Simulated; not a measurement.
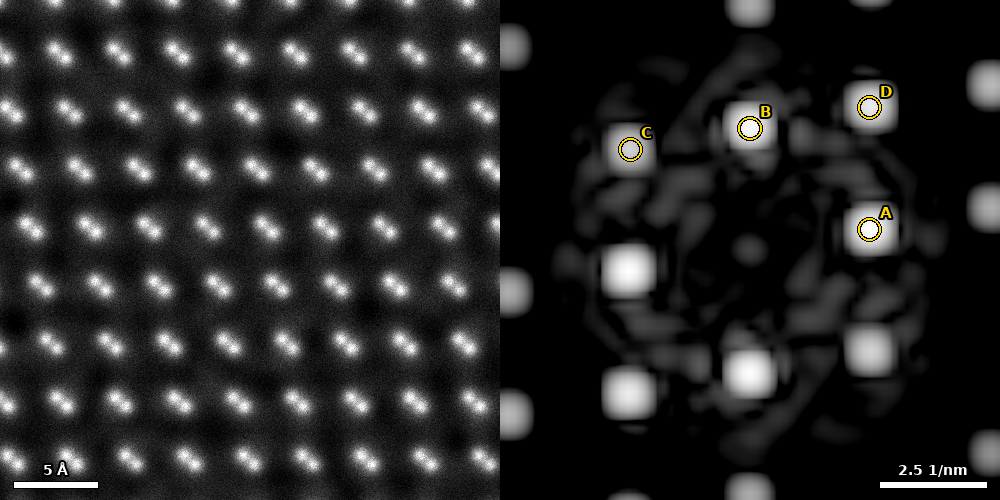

iDPC-like image of Ba (P6_3/mmc, No. 194) along [211]. Simulated as the projected potential of neutral atoms (B = 0.5 Å²) blurred by a 0.50 Å probe, the thin-sample limit of integrated differential phase contrast. Shot noise and the speckle of an amorphous layer were added. Model: a calculation's starting geometry; the starting structure was generated, so it need not be a known form of this composition.

The right panel is the modulus of the image's Fourier transform on a logarithmic scale.

a = 4.553 Å, b = 4.553 Å, c = 7.449 Å, α = 90.00°, β = 90.00°, γ = 120.00°

Index the marked spots and give their plane spacings (the zone axis points at the viewer; indices equivalent by symmetry, or all signs reversed, are as good).

Answer. A: (0 -1 1), d = 3.48 Å; B: (1 -1 -1), d = 3.48 Å; C: (1 0 -2), d = 2.71 Å; D: (1 -2 0), d = 2.28 Å. A and B enclose 80°, and every spot obeys the zone law hu + kv + lw = 0 for [211].

Run time: the run behind this (2 atoms in its input) took 3.6 s of wall time on 2 threads (processor not recorded). The program was a development build.
